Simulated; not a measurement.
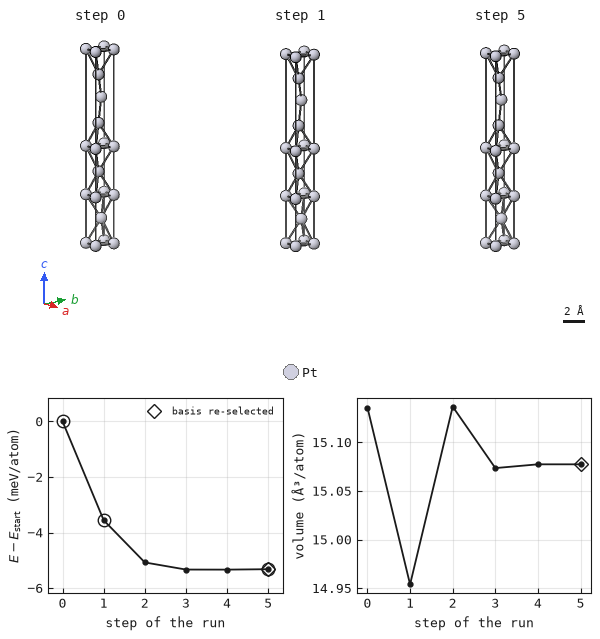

Frames of a relaxation of crystalline Pt (a generated structure, set up in P-3m1), marked on the history of the run. The picture is a ball-and-stick view of the cell of the calculation, seen slightly off an axis.

Case: stacking ABACACBC.

All numbers below come from an electronic-structure code, DFT PBEsol, scalar-relativistic, plane waves, PAW. Settings: plane-wave cutoff 420 eV; k-point mesh 18 × 18 × 3; occupations gaussian; smearing width 0.1 eV; no spin polarisation; cell and atoms relaxed; force threshold 0.01 eV/Å; at most 45 steps.

Question: Describe the path.

Answer: The largest moves relative to the cell, 0.014 Å, are those of Pt atoms. Cell: a = b 2.725 → 2.749 Å (+0.9 %), c 18.826 → 18.428 Å (−2.1 %). Volume −0.4 %. Near-neighbour distances that change, for instance: Pt–Pt 2.831 → 2.775 Å, Pt–Pt 2.831 → 2.796 Å, Pt–Pt 2.725 → 2.749 Å, Pt–Pt 2.831 → 2.821 Å. The space group stays P-3m1 (No. 164). The energy falls by 5.3 meV per atom in 4 accepted moves (5 points after the start). Largest force component: 0.15 eV/Å at the start, 0.0021 eV/Å at the end. Pressure: −0.49 GPa at the start and −0.01 GPa at the end. At 1 point the geometry stayed and the basis and grid were re-selected for the new cell (energy shift of less than 0.05 meV per atom at most each time). Energy changes below include the shifts from bases selected anew. From step 0 to 1: Pt atoms move most (0.03 Å), volume −1.2 %, energy −3.6 meV per atom. From step 1 to 5: Pt atoms move most (0.02 Å), volume +0.8 %, energy −1.8 meV per atom.

```csv
step,"E − E(0), meV/atom","largest force component, eV/Å","pressure, GPa","volume, Å³/atom",note
0,0.00,0.1534,-0.49,15.136,
1,-3.56,0.2679,2.45,14.954,
2,-5.08,0.0205,-1.13,15.137,
3,-5.33,0.0070,0.06,15.074,
4,-5.33,0.0021,-0.01,15.077,
5,-5.32,0.0021,-0.01,15.077,"same geometry, new basis"
```

Time and hardware: the PBEsol cell relaxation behind this (8 atoms in its input) took 5.7 min (wall time) on one thread of Arm Neoverse V1, with a peak memory of 0.91 GiB. Command: `dft run input.yaml --threads 1 --pin off --max-ram 2560MiB --backend cpu --events-out ev --progress --plain --runs-dir out`. The host was shared with other jobs. The program was a development build.
